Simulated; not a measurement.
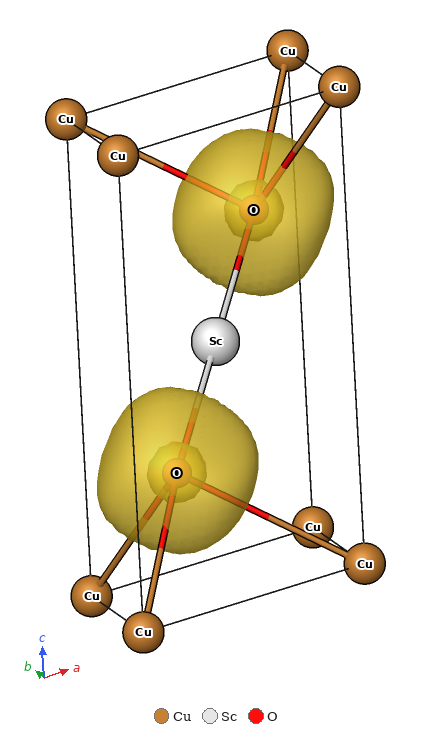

Figure 1: ScCuO2. Isosurface of the ELF at 0.65 (yellow), seen slightly off an axis. Only the valence region is drawn (cores and ρ < 0.01 e/Å³ removed). Sticks mark near contacts.

Space group P-1; started from the I-III-VI2 or I-V-VI2 ordering on rocksalt lattice prototype, which need not be the ambient phase; changed on purpose from its base cell (shear xy strain -3.1%); computed pressure about 4 GPa in this cell; computed without spin polarisation.

Computed with DFT, PBE, plane waves, PAW.

Core electrons are frozen (PAW), and the valence fields are smoothed inside the atomic spheres.

Input file:

```
crystal:
  lattice:
    - [1.5741088456, 0.8922392181, 4.9248750296]
    - [-1.602814033, 0.9419580611, 4.9248750296]
    - [0.0287051874, -1.8341972791, 4.9248750296]
  atoms:
    - { symbol: Cu, position: [1.0, 0.0, 0.0] }
    - { symbol: Sc, position: [0.5, 0.5, 0.5] }
    - { symbol: O, position: [0.2441013962, 0.2350455533, 0.2390687274] }
    - { symbol: O, position: [0.7558986038, 0.7649544467, 0.7609312726] }
kpoints:
  mp_grid: { grid: [10, 10, 10] }
  band_path:
    path:
      - [0.0, 0.0, 0.0]
      - [0.5, 0.5, 0.5]
      - [0.8102153253, 0.1897846747, 0.5]
      - [0.5, -0.1897846747, 0.1897846747]
      - [0.5, 0.0, 0.0]
      - [0.3448923373, -0.3448923373, 0.0]
      - [0.6551076627, 0.0, 0.3448923373]
      - [0.5, 0.0, 0.5]
      - [-0.046875, 0.255208, 0.260417]
    npoints: 1
hamiltonian:
  xc: pbe
scf:
  occupations: { method: fermi_dirac, width: 0.02 }
  n_extra_bands: 5
output:
  forces: true
  stress: true
  eigenvalues: true
  write_density: true
  write_potential: true
  elf: true
  volumetric_format: npy
```

Run with:

```sh
dft run input.yaml --threads 4 --pin off --max-ram 3686MiB --backend cpu --events-out ev --progress --plain --runs-dir out
```

Below, planes, directions and counts refer to the conventional cell (a = 3.13 Å, b = 3.18 Å, c = 5.25 Å, α = 72.70°, β = 72.79°, γ = 61.35°).

Question: Describe the localisation domains.

Answer: At this value the surface marks out two regions wrapped around O (the valence shell of each), counted in one cell of 4 atoms. Any copies at cell faces, edges or corners count once. Profiles from the grid: Sc–O (2.12 Å): the ELF peaks at about 0.80 in the valence shell of O, 0.6 Å from its nucleus, and drops to about 0.15 between the two atoms: no localised pair shows between them. Cu–O (2.27 Å): the ELF peaks at about 0.80 in the valence shell of O, 0.6 Å from its nucleus, and drops to about 0.10 between the two atoms; no localised pair shows between them.

Question: Does the calculation give a band gap?

Answer: It is gapped, with a Kohn–Sham gap of 0.88 eV at the computed k-points, an upper bound to the gap of this method.

Cost: the PBE single point behind this (4 atoms in its input) took 7.2 s (wall time) on 4 threads (processor not recorded). The program was a development build.
